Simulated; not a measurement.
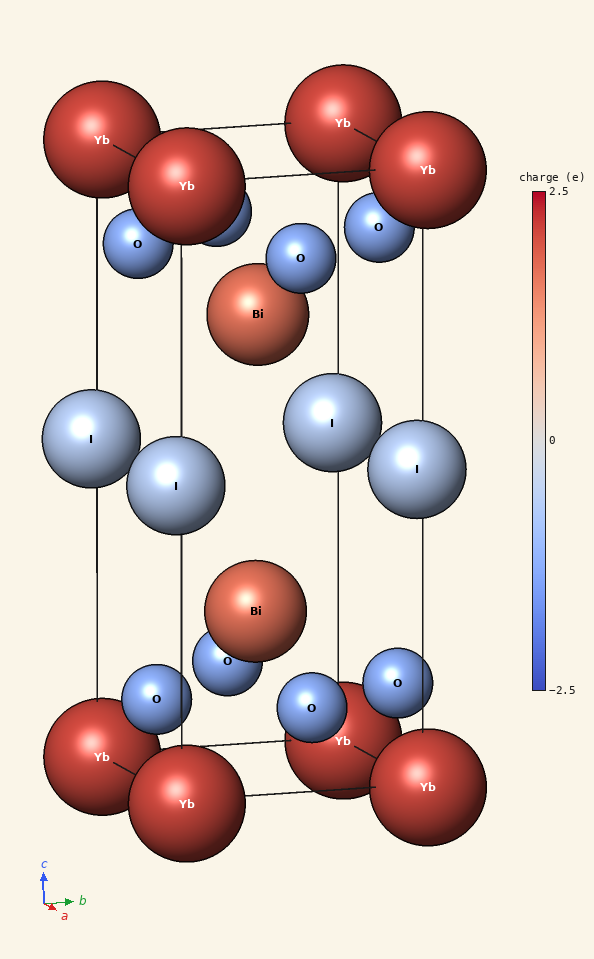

Shown here is a spheres-only view of the crystal, taken slightly off an axis. The parallelepiped is the simulation cell. The atoms of this YbBi2IO4 cell are coloured by their Bader charge.

Results below were computed with DFT, PAW plane waves, PBE; the settings were 420 eV cutoff, a 5×5×2 k-point mesh, Gaussian smearing of 0.24 eV, collinear spins. The state is ferromagnetic.

### Interpret the colouring.

Most positive: Yb; most negative: O. Charges: about Yb +2.1 e; Bi +1.6 to +1.7 e; I -0.6 e; O -1.2 e.

The geometry is that of a known structure type with the cell strained and the atoms shaken on purpose, without relaxation. It went into a calculation with the program.

At this level of theory the cell isn't at rest (force components up to 1.7 eV/Å), so its distances can differ from those at equilibrium, the more so the softer the solid, and its magnetic state may change on relaxation.

Run time: the run behind this (8 atoms in its input) took 2.4 min on one thread (processor not recorded). The program was a development build.
